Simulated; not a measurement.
System: CuCl.

Input

```
crystal:
  lattice:
    - [-0.0264240281, 2.5143479, 2.5143479]
    - [2.5143479, -0.0264240281, 2.5143479]
    - [2.5143479, 2.5143479, -0.0264240281]
  atoms:
    - { symbol: Cu, position: [0.0, 0.0, 0.0] }
    - { symbol: Cl, position: [0.5, 0.5, 0.5] }
kpoints:
  mp_grid: { grid: [6, 6, 6] }
  band_path:
    path:
      - [0.0, 0.0, 0.0]
      - [0.5, 0.0, 0.5]
      - [0.625, 0.25, 0.625]
      - [0.375, 0.375, 0.75]
      - [0.5, 0.5, 0.5]
      - [0.5, 0.25, 0.75]
    npoints: 1
hamiltonian:
  xc: hse06
scf:
  occupations: { method: fixed }
  n_extra_bands: 4
output:
  forces: true
  stress: true
  eigenvalues: true
  write_density: true
  write_potential: true
  elf: true
  volumetric_format: npy
```

Command:

```sh
dft run input.yaml --threads 4 --pin off --max-ram 3686MiB --backend cpu --events-out ev --progress --plain --runs-dir out
```

Below, planes, directions and counts refer to the conventional cell (a = 3.59 Å, b = 3.59 Å, c = 8.66 Å, α = 90.00°, β = 90.00°, γ = 120.00°).

Space group R-3m; started from the rocksalt prototype, which need not be the ambient phase; changed on purpose from its base cell (shear 111 strain -1.6%); computed pressure about 4 GPa in this cell; computed without spin polarisation.

Method: DFT, HSE06, plane waves, PAW.

Question: What will maps of the valence pseudo-density and electron localisation function show?

Answer: Cu–Cl (2.53 Å): the density is about 0.3 e/Å³ at the midpoint; the ELF peaks at about 0.85 in the valence shell of Cl, 0.7 Å from its nucleus, and drops to about 0.10 between the two atoms; no localised pair shows between them.

Question: Does the calculation give a band gap?

Answer: It is gapped, with a Kohn–Sham gap of 2.4 eV at the computed k-points (the band edges may lie off the mesh, which would make the gap smaller).

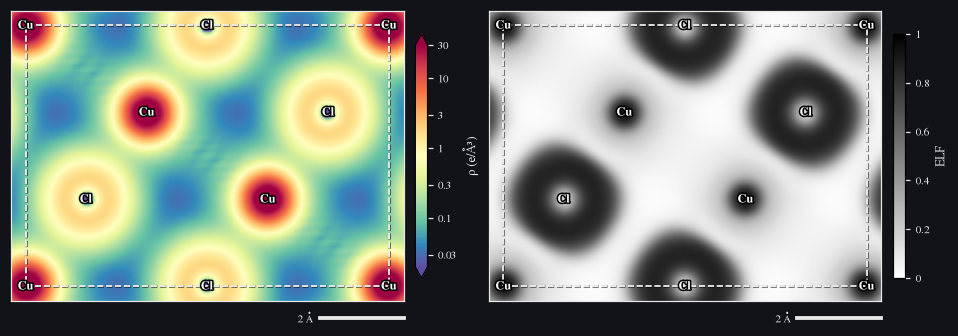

Computed valence pseudo-density and electron localisation function on the (110) plane of the conventional cell, in this order. 

In a PAW calculation such maps are meaningful between the atoms, not at the nuclei.

Cost: the HSE06 single point behind this (2 atoms in its input) took 42 s of wall time on 4 threads of Arm Neoverse N1. The host was shared, and the program was a development build.
